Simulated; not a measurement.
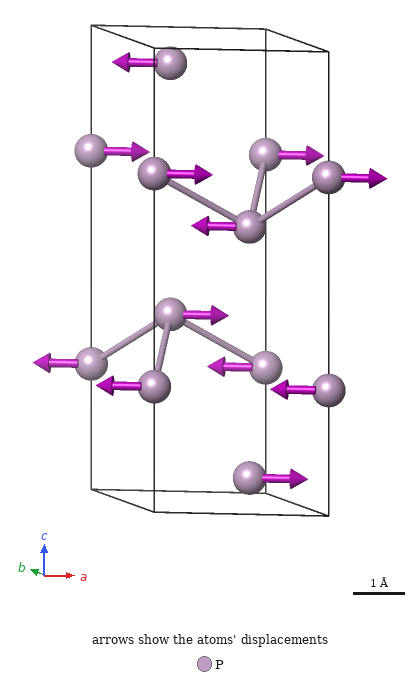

The lowest optical mode of solid P (a generated structure), space group R-3m (No. 166), at the zone centre. The purple arrows are the displacements of the atoms (eigenvector over the root of the mass), of arbitrary overall length and sign. Style: ball-and-stick. Shown: the conventional cell (3 times the calculation's cell), slightly off an axis. Lengths and directions refer to the drawn axes.

These are results of an electronic-structure code, DFT PBE, scalar-relativistic, plane waves, PAW, not measurements. Settings: plane-wave cutoff 420 eV; k-point mesh 18 × 18 × 18; occupations fermi dirac; smearing width 0.15 eV; no spin polarisation.

The frequencies depend somewhat on the k-mesh and the smearing.

> Is this crystal at a minimum with respect to the drawn distortion?

Yes: this softest mode has a real frequency, and so have all others here. That speaks for this wave vector alone: the rest of the zone isn't judged here. This is the E_g mode (doubly degenerate; one member of the set is drawn) at 263 cm⁻¹, the lowest optical level, Raman-active by symmetry. All motion is along a; atoms of one kind move against one another, with no net shift of their sublattice.

Time and hardware: the PBE phonon run behind this took 2.1 min of wall time on one thread of Arm Neoverse V1, with a peak memory of 1.5 GiB. Launch command: `dft run input.yaml --threads 1 --pin off --max-ram 2560MiB --backend cpu --events-out ev --progress --plain --runs-dir out`. The host was shared, so the time is rough. The program was a development build.
